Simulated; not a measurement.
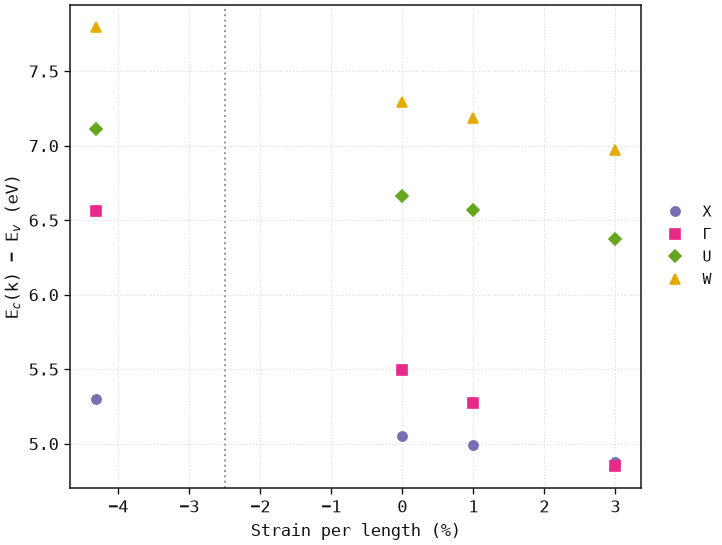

Lowest conduction level at each named k point, counted from the valence-band top at Γ. The names follow the standardised cell of this lattice; in reduced coordinates of the cell that was run, X is (0.5, 0, 0.5), U is (0.625, 0.25, 0.625) and W is (0.5, 0.25, 0.75). One run is left out (dotted line).

System: antifluorite-type Li2O, space group Fm-3m (No. 225), 3 atoms in the primitive cell, relaxed with r2SCAN; unstrained, cubic a = 4.573 Å. All lengths are scaled by the strain listed; symmetry fixes the atoms. Points keep the names and reduced coordinates of the unstrained primitive cell. PBE, built-in PAW set, no spin polarisation, no spin-orbit coupling, 10×10×10 k mesh, 420 eV cutoff, Fermi-Dirac smearing of 0.02 eV.

| strain | X (eV) | Γ (eV) | U (eV) | W (eV) |
| --- | --- | --- | --- | --- |
| −4.31 % | 5.30 | 6.56 | 7.11 | 7.80 |
| 0 % | 5.05 | 5.49 | 6.66 | 7.29 |
| +1 % | 4.99 | 5.27 | 6.57 | 7.19 |
| +3 % | 4.88 | 4.85 | 6.37 | 6.97 |

Question: Estimate the values at −2.5 %.

Answer: Fits through the other points give 5.20 eV at X (a straight line), 6.09 eV at Γ (a parabola), 6.92 eV at U (a straight line) and 7.59 eV at W (a straight line). The run itself gives 5.20, 6.09, 6.92 and 7.58 eV, within 0.01 eV of the estimates.

Question: How fast do the levels move with strain?

Answer: Straight lines through the points have slopes of −58 at X, −234 at Γ, −101 at U and −114 at W (meV for each 1 % of strain). The points bend away from straight lines by up to 0.03 eV, so these are means over the range.

LDA, GGA and most meta-GGA functionals understate gaps. The cell was built by a generator and needn't be a form met in nature.

Run times: 5 timed runs behind this (PBE single point; inputs of 3 atoms) needed 0.54 to 1.4 s of wall time each (median 1 s), on 2 to 4 threads (processor not recorded). The program was a development build.
